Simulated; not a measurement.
## Single-point calculation, with input and output: NiGe

System: NiGe (R-3m, 2 atoms in the cell).
Method: DFT r2SCAN, scalar-relativistic, plane waves, PAW, no spin polarisation.

The structure was built on a prototype by a generator; it need not be a known phase. It belongs to a series of runs on one base structure; here: volume nm: 1.3 V/V0. Figures and captions count atoms from 1; the log counts them from 0 in places.

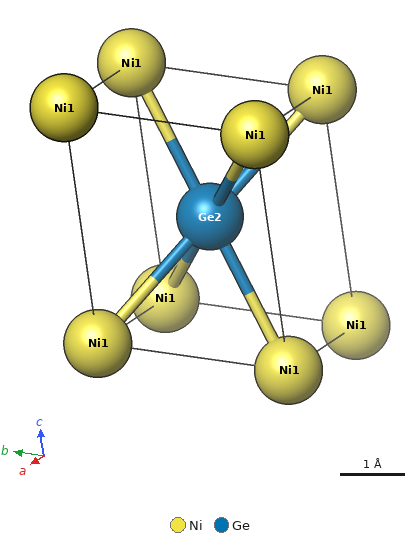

Figure 1. The input geometry (ball-and-stick view of the reduced cell, seen slightly off an axis; atoms are numbered from 1 in the order of the input). An atom can appear more than once, as a periodic image. Near neighbours in the periodic cell (some may lie outside the picture): Ni has 6 Ge at 2.70 Å; Ge has 6 Ni at 2.70 Å.

Input
```yaml
crystal:
  lattice:
    - [1.6191439281, 1.6191439281, 3.8044383426]
    - [1.6191439281, 3.8044383426, 1.6191439281]
    - [3.8044383426, 1.6191439281, 1.6191439281]
  atoms:
    - { symbol: Ni, position: [0.0, 0.0, 0.0] }
    - { symbol: Ge, position: [0.5, 0.5, 0.5] }
basis:
  ecutwfc: 500
kpoints:
  mp_grid: { grid: [18, 18, 18] }
hamiltonian:
  xc: r2scan
scf:
  occupations: { method: gaussian, width: 0.1 }
  lower_state_search: "off"
output:
  forces: true
  stress: true
  eigenvalues: true
  write_density: true
  write_potential: true
  elf: true
  volumetric_format: npy
```

Command:
```bash
dft run input.yaml --threads 1 --pin off --max-ram 2560MiB --backend cpu --events-out ev --progress --plain --runs-dir out
```

Log
```
basis.fft_grid_basis auto: the FFT boxes are laid along the combinations [[1, -1, 0], [0, 1, 0], [0, -1, 1]] of the cell's own vectors, 3.090, 4.440 and 3.090 Å long. The dense box has 24×36×24 points. Along the cell's own vectors, as sized, it would have 36×36×36, 2.25 times as many. Of the 12 symmetry operations that the crystal satisfies within crystal.symmetry.tolerance (time reversal apart; of a slab, those that keep its plane) the dense box along the cell's own vectors carries 12, and the one as laid loses 8 of those. basis.fft_grid_basis: typed keeps the cell's own vectors: state it where this run's energies or levels are differenced outside the engine with another run's, or held beside a run that keeps those vectors. Those combinations have planes normal to reciprocal vector 3, as the cell's own vectors have. Each planar average written beside output.write_density, output.write_potential has a row for each plane of the box: 24. The volumetric files lie along those combinations, not along the cell's own vectors: a cube or XSF file states them, and fields.json those of NumPy files.
Engine: dft, x86_64-unknown-linux-gnu
Pseudopotentials: kind: paw
Pseudopotential: Ni, paw, valence charge 18, recommended cutoff 500 eV (meta_gga), Ni.paw
Pseudopotential: Ge, paw, valence charge 14, recommended cutoff 500 eV (meta_gga), Ge.paw
Functional definition: r2SCAN
  parameter k0 = 0.174
  parameter k1 = 0.065
  parameter a1 = 4.9479
  exchange = r2scan_x(k0 = k0, k1 = k1, a1 = a1)
  correlation = r2scan_c
Crystal: 2 atoms, lattice volume = 33.633 Å³
Basis set: ecut = 500 eV, 837 PW (Γ), FFT grids on a1−a2, a2, −a2+a3, exchange–correlation on 96×144×96 points (64 copies of the dense FFT grid, shifted against one another)
Bands: 20, of which v1, the nominal top of the filled ones, is band 16 counted from 1 (15 counted from 0)
Symmetry: 12 space group operations
Space group: R-3m (ITA 166), of the structure as read, at distance tolerance 3.2e-5 Å
k-points: 580 of 5832
Non-local potential: Ni, projectors of the file, l = 0: 3, l = 1: 2, l = 2: 3, l = 3: 1
Non-local potential: Ge, projectors of the file, l = 0: 2, l = 1: 2, l = 2: 3, l = 3: 1
PAW form: soft (Blöchl's): semilocal exchange-correlation on the pseudo side does not see the compensation charge
PAW frozen core: Ni, regenerated for the run's functional (the file was generated under x = pbe(κ = 0.804, μ = 0.2195149727645171), c = pbe(β = 0.06672455060314922))
PAW frozen core: Ge, regenerated for the run's functional (the file was generated under x = pbe(κ = 0.804, μ = 0.2195149727645171), c = pbe(β = 0.06672455060314922))
PAW one-centre angular grid: Ni, 590 points (default); XC on 160 Gauss nodes
PAW one-centre angular grid: Ge, 590 points (default); XC on 160 Gauss nodes
Initial density: superposition of atomic densities (neutral atoms: chi_scale 0, normalization atom), corrected by the library's trained network
Initial wavefunctions: pseudopotential atomic-orbital guess
Functional: x = r2scan, c = r2scan; τ floored in thin density (d = 2e-4 eV/Å³)
SCF iter   1: F=-10147.283388 eV  HF=-10147.496989 eV  |F-HF|=2.14e-1  |Δ(HF+E_count)|=         —  Δρ=3.58e-2  dr2=3.31e-1  dr2_τ=3.67e-2  ethr=1.77e-3  ⟨swp⟩=4.4  Hψ=46847  notcnv=0
preconditioner: auto → Kerker (q_TF=auto, 2.706 Å⁻¹)  [metal: Δε(μ)=0.003 eV  Ē_g=17.096 eV  σ=0.100 eV  W_gap=0.02  n_scr=14 (ndim 8)  ℏωp=31.4 eV  f_vac=0.000  D(μ)=1.73/eV (n_scr^D=14)]
SCF iter   2: F=-10147.095833 eV  HF=-10147.578108 eV  |F-HF|=4.82e-1  |Δ(HF+E_count)|=   8.11e-2  Δρ=4.40e-2  dr2=4.45e-1  dr2_τ=2.39e-3  ethr=1.03e-3  ⟨swp⟩=2.4  Hψ=23984  notcnv=0  defer=7
SCF iter   3: F=-10147.529295 eV  HF=-10147.530678 eV  |F-HF|=1.38e-3  |Δ(HF+E_count)|=   4.74e-2  Δρ=4.17e-3  dr2=2.53e-3  dr2_τ=5.45e-5  ethr=1.03e-3  ⟨swp⟩=2.0  Hψ=18530  notcnv=0  defer=7
SCF iter   4: F=-10147.525987 eV  HF=-10147.529882 eV  |F-HF|=3.90e-3  |Δ(HF+E_count)|=   7.95e-4  Δρ=4.95e-3  dr2=5.63e-3  dr2_τ=3.81e-5  ethr=7.91e-6  ⟨swp⟩=2.0  Hψ=25131  notcnv=0  defer=7
SCF iter   5: F=-10147.530020 eV  HF=-10147.530016 eV  |F-HF|=4.34e-6  |Δ(HF+E_count)|=   1.33e-4  Δρ=1.30e-3  dr2=5.09e-4  dr2_τ=2.88e-6  ethr=7.91e-6  ⟨swp⟩=2.0  Hψ=16571  notcnv=0  defer=7
SCF iter   6: F=-10147.530194 eV  HF=-10147.530222 eV  |F-HF|=2.81e-5  |Δ(HF+E_count)|=   2.06e-4  Δρ=7.19e-4  dr2=1.16e-4  dr2_τ=1.93e-6  ethr=1.59e-6  ⟨swp⟩=2.0  Hψ=18180  notcnv=0  defer=7
SCF iter   7: F=-10147.530202 eV  HF=-10147.530253 eV  |F-HF|=5.03e-5  |Δ(HF+E_count)|=   3.07e-5  Δρ=5.95e-4  dr2=8.00e-5  dr2_τ=2.65e-7  ethr=3.64e-7  ⟨swp⟩=1.1  Hψ=13944  notcnv=0  defer=7
SCF iter   8: F=-10147.530251 eV  HF=-10147.530251 eV  |F-HF|=2.56e-7  |Δ(HF+E_count)|=   1.20e-6  Δρ=6.23e-5  dr2=1.67e-6  dr2_τ=6.20e-9  ethr=2.50e-7  ⟨swp⟩=1.5  Hψ=13104  notcnv=0  defer=7
SCF iter   9: F=-10147.530252 eV  HF=-10147.530252 eV  |F-HF|=1.34e-7  |Δ(HF+E_count)|=   3.22e-7  Δρ=2.15e-5  dr2=2.02e-7  dr2_τ=1.00e-9  ethr=5.20e-9  ⟨swp⟩=2.0  Hψ=17022  notcnv=0  defer=7
SCF iter  10: F=-10147.530252 eV  HF=-10147.530252 eV  |F-HF|=1.32e-8  |Δ(HF+E_count)|=   2.00e-8  Δρ=7.20e-6  dr2=1.58e-8  dr2_τ=1.13e-10  ethr=3.13e-10  ⟨swp⟩=7.5  Hψ=70790  notcnv=0
SCF 1 converged in 10 iterations: F = -10147.530252 eV  dr2 = 1.58e-8
  greatest PAW one-centre occupation: 1.002 electrons in one spin orbital (limit 2), on the Ni atom at site 0 (counted from 0), in its partial waves of l = 1
```

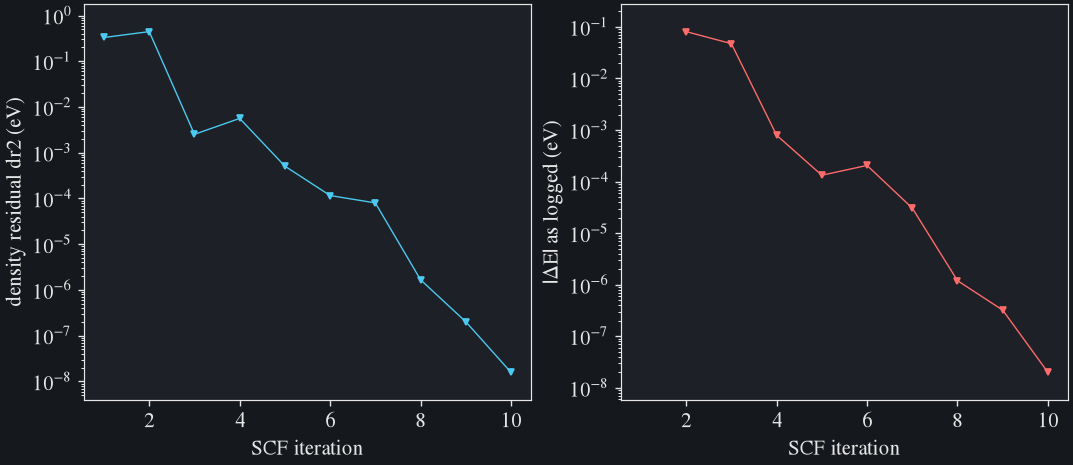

Figure 2. Convergence of the self-consistent field: density residual dr2 and size of the energy change against the SCF iteration. The residual comes down, with one marked jump up, by a factor of about 2, at step 4.

```
SCF converged after 10 iterations
Free energy (F): -10147.530252 eV
Harris-Foulkes:  -10147.530252 eV  (|F-HF|=1.32e-8)
Internal energy: -10147.520188 eV  (E = F + TS)
E sigma→0 (E₀):  -10147.525220 eV
Entropy (-TS):   -0.010064 eV (-5.032 meV/atom)
Fermi energy:    11.341967 eV
--- Per-component energies (eV) ---
  E_band       = -531.717839
  E_kinetic    = 389.524372
  E_local      = -6287.179447  (includes V_loc(G=0)·N_el)
  E_nonlocal   = 1067.883517
  E_hartree    = 2682.177583
  E_xc         = -143.945665
  E_vxc        = -179.105204  (∫ρ·V_xc dr)
  E_paw        = -3685.353203  (= ΣΔE_a)
  E_vpaw       = -899.312760  (= ΣTr[D̂ρ^β])
  E_aug_tail   = 0.000253  (compensation charges beyond the density's cutoff)
  E_vtau       = 12.112394  (kinetic-family band-sum trace: ∫τ·v_τ [+ j·A + Jᵃ·Aᵃ] dr)
  E_ewald      = -4169.241763
  E_core_change = -1.385834  (= ΣΔE_core)
  E_smearing   = -0.010064  (= −TS)
  E_closure    = 0.000000  (closes the sum)
  Σ components = -10147.530252   (vs F -10147.530252, Δ=0.00e0)
--- Forces (eV/Å), atoms counted from 1 ---
  atom   1  Ni     0.00000000     0.00000000     0.00000000
  atom   2  Ge    -0.00000000     0.00000000     0.00000000
  max |Σ_I F_I| component: 1.68e-29 eV/Å
--- Stress (GPa, compression-positive) ---
      -21.275190      -2.458837      -2.458837
       -2.458837     -21.275190      -2.458837
       -2.458837      -2.458837     -21.275190
  P = ⅓ Tr σ = -21.2752 GPa (-212.752 kbar)
--- Band table (eV; the first three rows and the last of 580) ---
  k-point 0: bands = ["-94.8990", "-53.9934", "-53.7598", "-53.7598", "-13.9195", "-13.9195", "-13.8245", "-13.8054", "-13.8054", "-0.6332", "8.8914", "9.2421", "10.1110", "10.1110", "10.2795", "10.2795", "13.4942", "18.7143", "18.7143", "25.3778"]
  k-point 1: bands = ["-94.8990", "-53.9934", "-53.7602", "-53.7599", "-13.9198", "-13.9174", "-13.8232", "-13.8065", "-13.8057", "-0.5644", "8.8684", "9.2314", "10.0990", "10.1301", "10.2669", "10.3827", "13.5439", "18.1723", "18.5902", "24.5768"]
  k-point 2: bands = ["-94.8989", "-53.9933", "-53.7613", "-53.7602", "-13.9208", "-13.9113", "-13.8193", "-13.8097", "-13.8064", "-0.3583", "8.7921", "9.2555", "10.0503", "10.1857", "10.2307", "10.6390", "13.7023", "16.9058", "18.2723", "23.4550"]
  k-point 579: bands = ["-94.8991", "-53.9936", "-53.7599", "-53.7599", "-13.9192", "-13.9192", "-13.8215", "-13.8042", "-13.8042", "0.2964", "4.8027", "9.6820", "10.0325", "10.0325", "10.2782", "10.2782", "19.1947", "19.1947", "22.5707", "22.8562"]
```

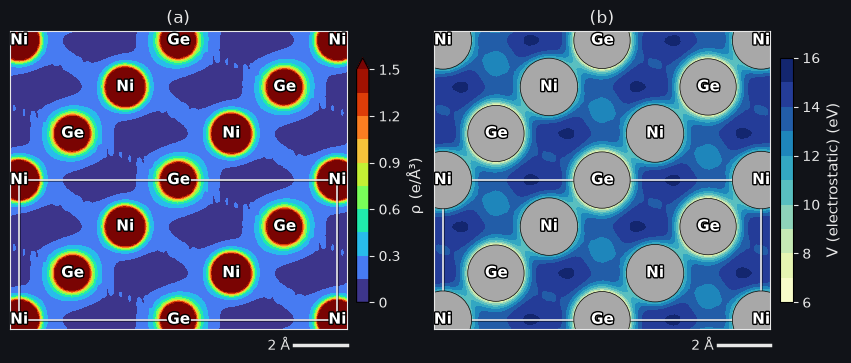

Figure 3. (a) valence pseudo-density; (b) electrostatic potential (local pseudopotential plus Hartree) felt by an electron on the (110) plane of the conventional cell. Grey discs, where drawn, cover atomic cores. Ni–Ge (2.70 Å): the density is about 0.26 e/Å³ at the midpoint. Away from the nuclei the density in this plane falls to 0.08 e/Å³ at its lowest. Outside the cores the potential energy rises away from the atoms and is highest about 1.9 Å from the nearest atoms; outside the discs it spans about 9 eV, and its zero is arbitrary. The plotted fields are those of the smooth pseudo-waves, so they aren't physical inside the PAW spheres.

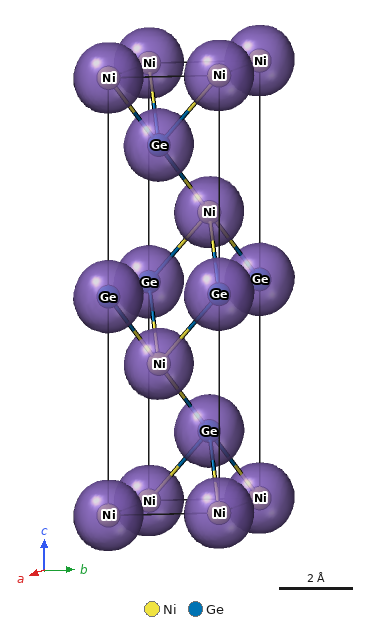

Figure 4. Isosurface of the valence charge density (pseudo) at 0.4 e/Å³ (purple), seen slightly off an axis. Sticks mark near contacts. The outline is the cell set on symmetry axes. At this value the density breaks into separate islands; it holds about 85 % of the electrons treated as valence (semicore included). It is pinched off along the Ni–Ge (2.70 Å) contacts. On the grid the lowest density along these lines, outside the cores, is 0.26 e/Å³ (Ni–Ge, 2.70 Å).

Key numbers

- outcome: converged
- space group (tolerance 0.01 Å): R-3m (166)
- electrons treated: 32
- free energy: −10147.5303 eV
- Fermi energy: 11.342 eV
- gap on the k-point mesh: none (metallic)
- pressure: −21.28 GPa
- largest force (length of the vector): under 0.001 eV/Å
- hardware: 1 thread of Intel Xeon @ 2.50GHz (Skylake/Cascade Lake), 189 GiB of memory available, shared host
- wall time: 1.8 min
- peak memory: 0.75 GiB

Notes

The run has no spin polarisation, so a magnetic state may lie lower. The cell is under a tension of 21 GPa at this level, so it is not at its volume of zero pressure.
